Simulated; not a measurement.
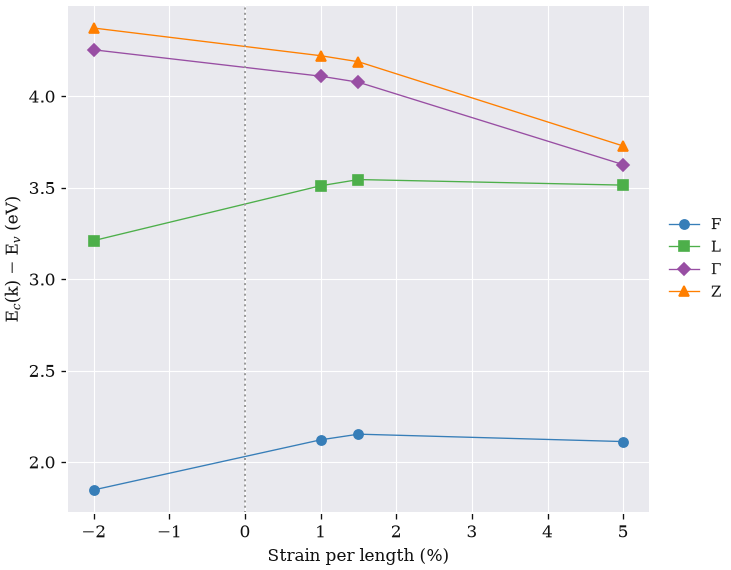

Lowest conduction level at each named k point, counted from the valence-band top at Γ. The names follow the standardised cell of this lattice; in reduced coordinates of the cell that was run, F is (0.5, 0, 0.5), L is (0.5, 0, 0) and Z is (0.5, 0.5, 0.5). One run is left out (dotted line).

System: MgZrN₂, space group R-3m (No. 166), 4 atoms in the primitive cell, relaxed with r2SCAN; unstrained, a = 3.214 Å, c = 15.384 Å (hexagonal axes). The cell is strained biaxially in the xy plane; the length along z and the atoms are relaxed again with r2SCAN. Points keep the names and reduced coordinates of the unstrained primitive cell. Computed with an electronic-structure code: HSE06, built-in PAW set, no spin polarisation, no spin-orbit coupling, 6×6×6 k mesh, 420 eV cutoff, fixed occupations.

| strain | F (eV) | L (eV) | Γ (eV) | Z (eV) |
| --- | --- | --- | --- | --- |
| −2 % | 1.85 | 3.21 | 4.25 | 4.37 |
| +1 % | 2.12 | 3.51 | 4.11 | 4.22 |
| +1.5 % | 2.15 | 3.54 | 4.08 | 4.19 |
| +5 % | 2.11 | 3.51 | 3.63 | 3.73 |

Q: Estimate the values at 0 %.

A: Fits through the other points give 2.06 eV at F, 3.44 eV at L, 4.18 eV at Γ and 4.30 eV at Z (parabolas). The run itself gives 2.04, 3.42, 4.16 and 4.28 eV, within 0.02 eV of the estimates.

Q: Which of these conduction levels is lowest, and does that change?

A: The lowest is the one at F, over the whole range, so among these points the gap stays indirect.

Q: How fast do the levels move with strain?

A: Straight lines through the points have slopes of −92 at Γ and −94 at Z (meV for each 1 % of strain). The points bend away from straight lines by up to 0.08 eV, so these are means over the range. No slope is given for F and L, where the curve bends too much.

The valence top at Γ is twofold at −2 % and single at +5 %, so the reference level changes its character along the series. The k mesh is thin for exact exchange. The PAW data sets were made with another functional. The cell was built by a generator and needn't be a form met in nature.

Run times: 5 timed runs behind this (HSE06 single point; inputs of 4 atoms) took 64 s to 3.4 min of wall time each (median 76 s), on 2 threads (processor not recorded). The program was a development build.
